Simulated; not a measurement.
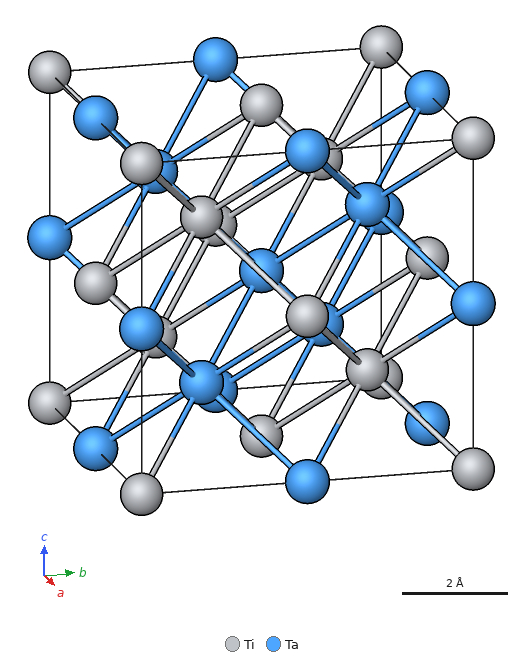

Lattice vibrations of solid TaTi (a generated structure), at the zone centre. The picture is a ball-and-stick view of the conventional cell (4 times the calculation's cell), seen slightly off an axis. Lengths and directions refer to the drawn axes.

Level of theory: DFT PBE, scalar-relativistic, plane waves, PAW. (plane-wave cutoff 420 eV; k-point mesh 14 × 14 × 14; occupations gaussian; smearing width 0.2 eV; no spin polarisation)

The frequencies depend somewhat on the k-mesh and the smearing.

> Which optical modes does it have, at what frequencies, and is it stable there?

The calculation's cell holds 4 atoms, so there are 9 optical modes, in 3 levels. The optical modes span 2T₂g + T₁u. No level is unstable.

```json
{"level": "1", "symmetry": "T₂g", "frequency (cm⁻¹)": "78", "activity": "Raman-active"}
{"level": "2", "symmetry": "T₁u", "frequency (cm⁻¹)": "87", "activity": "infrared-active"}
{"level": "3", "symmetry": "T₂g", "frequency (cm⁻¹)": "197", "activity": "Raman-active"}
```

In this calculation the crystal has no gap, so free carriers would screen its infrared response.

The modes drawn as arrows (one member of each degenerate set):

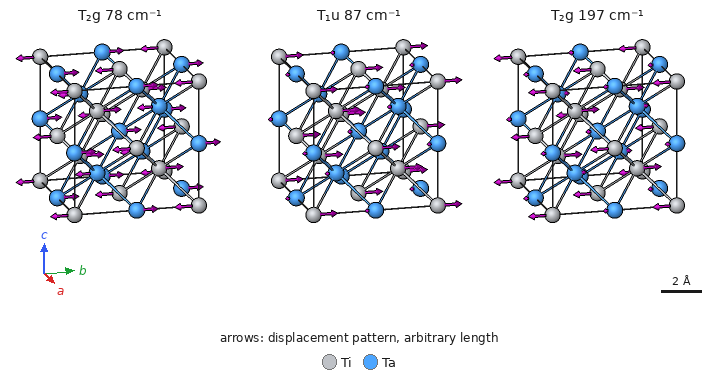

The PBE phonon run behind this took 7.8 min of wall time on one thread of Intel Xeon 6975P-C (Granite Rapids), with a peak memory of 2.5 GiB. The command was `dft run input.yaml --threads 1 --pin off --max-ram 2560MiB --backend cpu --events-out ev --progress --plain --runs-dir out`. The host was shared, so the time is rough. The program was a development build.
